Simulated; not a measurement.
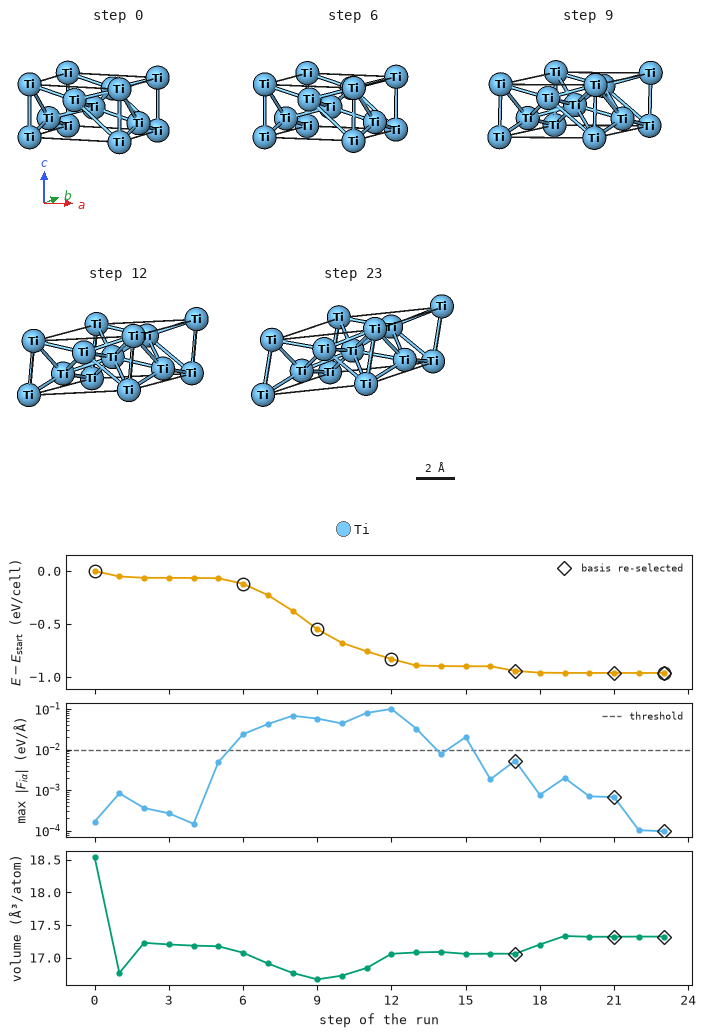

Frames of a relaxation of solid Ti (a generated structure, set up in I4_1/amd), marked on the history of the run. The picture is a ball-and-stick view of the conventional cell (2 times the calculation's cell), seen slightly off an axis. Lengths and directions refer to the drawn axes.

Phase: beta-Sn type.

Computed with an electronic-structure code, DFT, r2SCAN, plane waves (500 eV) with PAW, scalar-relativistic. Settings: plane-wave cutoff 500 eV; k-point mesh 13 × 13 × 9; occupations fermi dirac; smearing width 0.1 eV; no spin polarisation; cell and atoms relaxed; force threshold 0.01 eV/Å; at most 60 steps.

What happens along the run?

After 20 accepted moves (23 points after the start) the energy has fallen by 0.961 eV per cell of the calculation. Largest force component: 0.00017 eV/Å at the start, under 0.0001 eV/Å at the end. Pressure: −6.20 GPa at the start and 0.00 GPa at the end. The SCF was repeated 3 times at an unchanged geometry on a basis and grid sized afresh for the cell, which shifted the energy by 43.2 meV per cell of the calculation at most. The largest moves relative to the cell, 0.21 Å, are those of Ti atoms. Cell: a = b 5.140 → 5.492 Å (+6.8 %), c 2.807 → 2.936 Å (+4.6 %), α 90.0° → 74.5°, β 90.0° → 74.5°, γ 90.0° → 55.2°. Volume −6.6 %. Some distances before and after: Ti–Ti 3.896 → 2.936 Å, Ti–Ti 3.322 → 2.874 Å, Ti–Ti 2.664 → 2.874 Å, Ti–Ti 2.807 → 2.936 Å. New near contacts form: Ti–Ti (3.90 → 2.94 Å). The space group (tolerance 0.01 Å) goes from I4_1/amd (No. 141) to P6_3/mmc (No. 194). The run took 15 min on 1 thread of Intel(R) Xeon(R) Platinum 8259CL CPU @ 2.50GHz (Skylake/Cascade Lake), with other jobs on the host, peak memory 0.88 GiB. Energy changes below include the shifts from bases selected anew. From step 0 to 6: volume −7.9 %, energy −0.120 eV per cell of the calculation. From step 6 to 9: Ti atoms move most (0.02 Å), volume −2.4 %, energy −0.428 eV per cell of the calculation. From step 9 to 12: Ti atoms move most (0.08 Å), volume +2.3 %, energy −0.282 eV per cell of the calculation. From step 12 to 23: Ti atoms move most (0.11 Å), volume +1.5 %, energy −0.131 eV per cell of the calculation.

| step | E − E(0), meV/atom | largest force component, eV/Å | pressure, GPa | volume, Å³/atom | note |
| --- | --- | --- | --- | --- | --- |
| 0 | 0.00 | 0.0002 | -6.20 | 18.541 |  |
| 1 | -25.68 | 0.0008 | 2.86 | 16.768 |  |
| 2 | -31.85 | 0.0004 | -0.12 | 17.229 |  |
| 3 | -32.25 | 0.0003 | -0.06 | 17.204 |  |
| 4 | -32.50 | 0.0001 | 0.02 | 17.186 |  |
| 5 | -33.87 | 0.0049 | 0.05 | 17.176 |  |
| 6 | -59.91 | 0.0239 | 0.29 | 17.077 |  |
| 7 | -113.26 | 0.0424 | 1.06 | 16.913 |  |
| 8 | -186.96 | 0.0680 | 2.27 | 16.768 |  |
| 9 | -273.97 | 0.0581 | 3.29 | 16.670 |  |
| 10 | -338.83 | 0.0440 | 3.09 | 16.726 |  |
| 11 | -378.62 | 0.0801 | 2.41 | 16.844 |  |
| 12 | -415.03 | 0.1000 | 0.68 | 17.061 |  |
| 13 | -445.39 | 0.0329 | 0.09 | 17.082 |  |
| 14 | -448.30 | 0.0078 | -0.46 | 17.089 |  |
| 15 | -449.06 | 0.0202 | 0.04 | 17.060 |  |
| 16 | -449.19 | 0.0018 | -0.01 | 17.062 |  |
| 17 | -470.82 | 0.0053 | 1.79 | 17.062 | same geometry, new basis |
| 18 | -479.38 | 0.0008 | 0.82 | 17.203 |  |
| 19 | -480.41 | 0.0020 | -0.06 | 17.333 |  |
| 20 | -480.45 | 0.0007 | 0.01 | 17.322 |  |
| 21 | -480.61 | 0.0007 | 0.02 | 17.322 | same geometry, new basis |
| 22 | -480.61 | 0.0001 | 0.00 | 17.324 |  |
| 23 | -480.61 | 0.0001 | 0.00 | 17.324 | same geometry, new basis |
